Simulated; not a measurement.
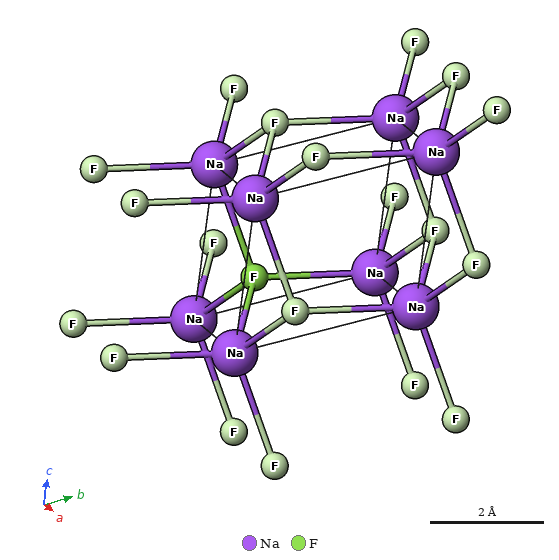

Ball-and-stick representation of a periodic structure, projected slightly off an axis. The simulation cell is drawn as a box. Bonded atoms from the next cells complete the picture, in fainter colours.

The program read this input:
```yaml
crystal:
  lattice:
    - [0.0, 2.5312613679, 2.5175925565]
    - [2.5312613679, 0.0, 2.5175925565]
    - [2.5312613679, 2.5312613679, 0.0]
  atoms:
    - { symbol: Na, position: [0.0, 0.0, 0.0] }
    - { symbol: F, position: [0.25, 0.25, 0.25] }
kpoints:
  mp_grid: { grid: [8, 8, 8] }
  band_path:
    path:
      - [0.0, 0.0, 0.0]
      - [-0.5, -0.5, 0.0]
      - [-0.375, -0.375, 0.25]
      - [-0.375, 0.0, 0.375]
      - [0.0, 0.0, 0.5]
      - [-0.5, -0.25, 0.25]
    npoints: 1
hamiltonian:
  xc: pbe
scf:
  occupations: { method: fermi_dirac, width: 0.02 }
  n_extra_bands: 4
output:
  forces: true
  stress: true
  eigenvalues: true
```

Computed with DFT, PBE, plane waves, PAW. Settings: plane waves to 420 eV, an 8×8×8 sampling of the Brillouin zone, Fermi-Dirac smearing of 0.02 eV, no spin polarisation.

### What does the calculation say: metal or gapped?

An insulator at this level, with a gap of 5.64 eV, direct.

### Give the pressure and its sign.

The computed pressure is 2.2 GPa (compressed: it would expand).

The initial geometry was a structure type filled with these elements by a generator (whether the compound takes this form wasn't checked). The cell was then strained or its atoms displaced on purpose. A calculation with the program used it as input.

The PBE single point behind this (2 atoms in its input) needed 0.85 s (wall time) on 4 threads (processor not recorded). The program was a development build.
